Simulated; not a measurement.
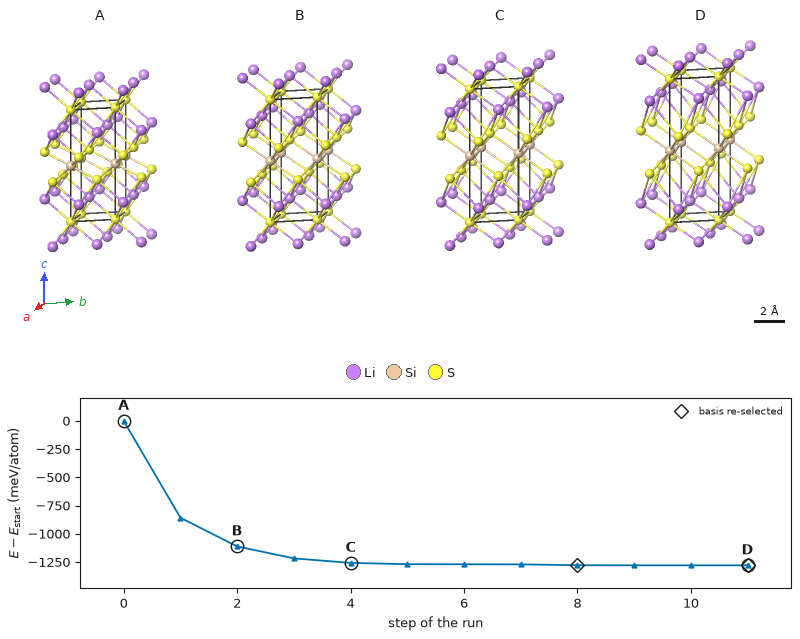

Frames of a relaxation of crystalline Li₂SiS₃ (a generated structure, set up in P-3m1) (coarse preliminary run), marked on the history of the run. A ball-and-stick model of the cell of the calculation, seen slightly off an axis.

These are results of DFT PBE, scalar-relativistic, plane waves, PAW, not measurements.

Input
```yaml
crystal:
  lattice:
    - [3.12057029, 0.0, 0.0]
    - [-1.56028515, 2.70249315, 0.0]
    - [0.0, 0.0, 7.63610344]
  atoms:
    - { symbol: Li, position: [0.66666667, 0.33333333, 0.19292248] }
    - { symbol: Li, position: [0.33333333, 0.66666667, 0.80707752] }
    - { symbol: Si, position: [0.0, 0.0, 0.5] }
    - { symbol: S, position: [0.0, 0.0, 0.0] }
    - { symbol: S, position: [0.33333333, 0.66666667, 0.38584496] }
    - { symbol: S, position: [0.66666667, 0.33333333, 0.61415504] }
basis:
  ecutwfc: 420
kpoints:
  mp_grid: { grid: [6, 6, 2] }
hamiltonian:
  xc: pbe
scf:
  occupations: { method: gaussian, width: 0.1 }
  lower_state_search: "off"
output:
  forces: true
  stress: true
  eigenvalues: true
relax:
  adjacent_minimum: "off"
  f_tol: 0.04
  max_steps: 70
  cell: { stress_tol: 0.4 }
```

Launched with:
```bash
dft run input.yaml --threads 1 --pin off --max-ram 2048MiB --backend cpu --events-out ev --progress --plain --runs-dir out
```

Describe the path.

Answer. The largest moves relative to the cell, 0.65 Å, are those of Li1 and Li2. Li2 goes along +c. Largest moves by element: Li 0.65 Å, S 0.18 Å. Si stays in place. The volume changes by +56.0 %, with a = b 3.121 → 3.441 Å (+10.3 %), c 7.636 → 9.796 Å (+28.3 %). Near-neighbour distances that change, for instance: S5–S6 2.507 → 3.274 Å, Li1–S5 2.327 → 3.083 Å, Si3–S5 2.001 → 2.375 Å, Li1–S4 2.327 → 2.342 Å. Bond angles that change, for instance: Li1–S4–Li1 84.2° → 94.6°, S4–Li2–S4 84.2° → 94.6°, Li1–S4–Li2 95.8° → 85.4°. The space group stays P-3m1 (No. 164). Over 9 accepted moves (11 points after the start) the energy falls by 1279 meV per atom. Largest force component: 9.5 eV/Å at the start, 0.034 eV/Å at the end. Pressure: 73.66 GPa at the start and −0.12 GPa at the end. At 2 points the geometry stayed and the basis and grid were re-selected for the new cell (energy shift of 7.6 meV per atom at most each time). From step 0 to 2: S atoms move most (0.26 Å), volume +23.1 %, energy −1111 meV per atom. From step 2 to 4: Li atoms move most (0.21 Å), volume +16.3 %, energy −146 meV per atom. From step 4 to 11: Li atoms move most (0.18 Å), volume +8.9 %, energy −21.6 meV per atom.

| step | E − E(0), meV/atom | largest force component, eV/Å | pressure, GPa | volume, Å³/atom | note |
| --- | --- | --- | --- | --- | --- |
| 0 | 0.00 | 9.4872 | 73.66 | 10.733 |  |
| 1 | -857.23 | 3.8912 | 29.00 | 12.361 |  |
| 2 | -1111.06 | 1.0520 | 14.97 | 13.210 |  |
| 3 | -1216.61 | 0.5125 | 6.07 | 14.330 |  |
| 4 | -1256.96 | 0.2967 | 1.47 | 15.368 |  |
| 5 | -1268.13 | 0.0988 | -0.03 | 16.026 |  |
| 6 | -1268.94 | 0.2384 | 0.41 | 16.267 |  |
| 7 | -1269.83 | 0.0374 | -0.08 | 16.321 |  |
| 8 | -1277.40 | 0.0374 | 0.40 | 16.321 | same geometry, new basis |
| 9 | -1278.29 | 0.0518 | -0.12 | 16.681 |  |
| 10 | -1278.50 | 0.0345 | -0.12 | 16.743 |  |
| 11 | -1278.52 | 0.0343 | -0.12 | 16.743 | same geometry, new basis |

Limits of the set-up: the k-point mesh is coarse for a cell with partly filled bands.

Cost: the PBE cell relaxation behind this (6 atoms in its input) took 21 s (wall time) on one thread of Arm Neoverse V1, with a peak memory of 0.35 GiB. The host was shared, and the program was a development build.
